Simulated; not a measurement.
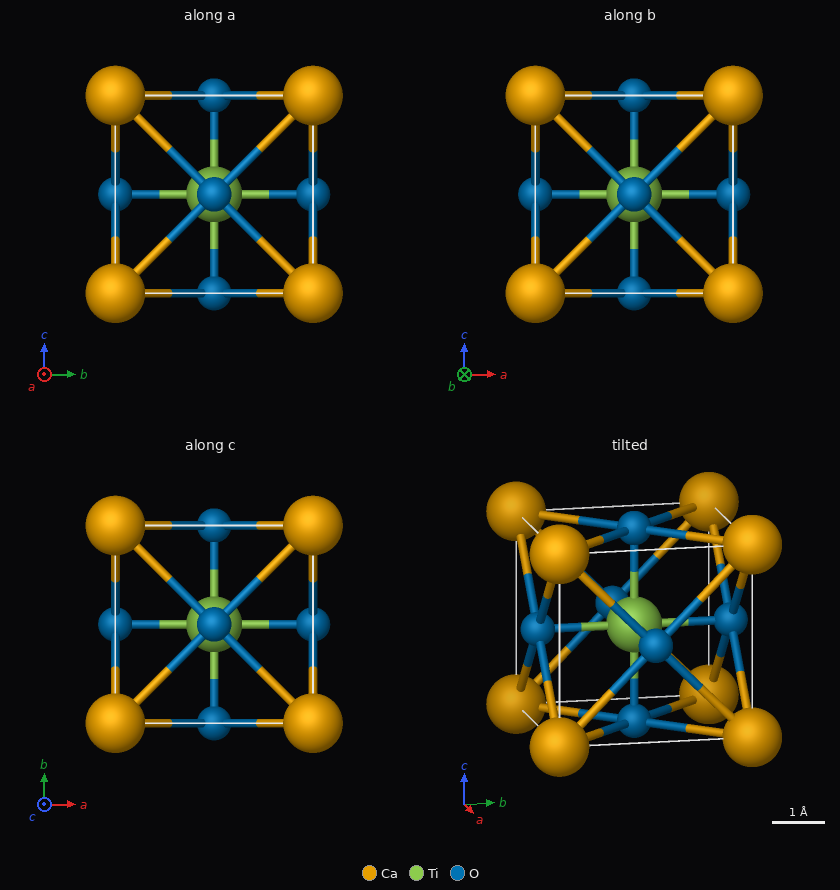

An orthographic ball-and-stick view of the structure, along the a axis, along the b axis, along the c axis and slightly off an axis. Lines trace the edges of the conventional unit cell.

Lattice parameters: a = 3.813 Å, b = 3.813 Å, c = 3.813 Å, α = 90.00°, β = 90.00°, γ = 90.00°.

Q: Put the structure into a table of Wyckoff sites.

A: Space group Pm-3m (No. 221).
```tsv
atom	site	x	y	z
Ca	1a	0.0000	0.0000	0.0000
Ti	1b	0.5000	0.5000	0.5000
O	3c	0.5000	0.5000	0.0000
```

Its origin is a structure type filled with these elements by a generator (whether the compound takes this form wasn't checked). The cell was then strained or its atoms displaced on purpose. It was run through an electronic-structure code as a DFT input.

Timing: the run behind this (5 atoms in its input) needed 40 s of wall time on one NVIDIA H100 GPU, with 2 threads of AMD EPYC 7R13 (Zen 3). The host was shared with other jobs. The program was a development build.
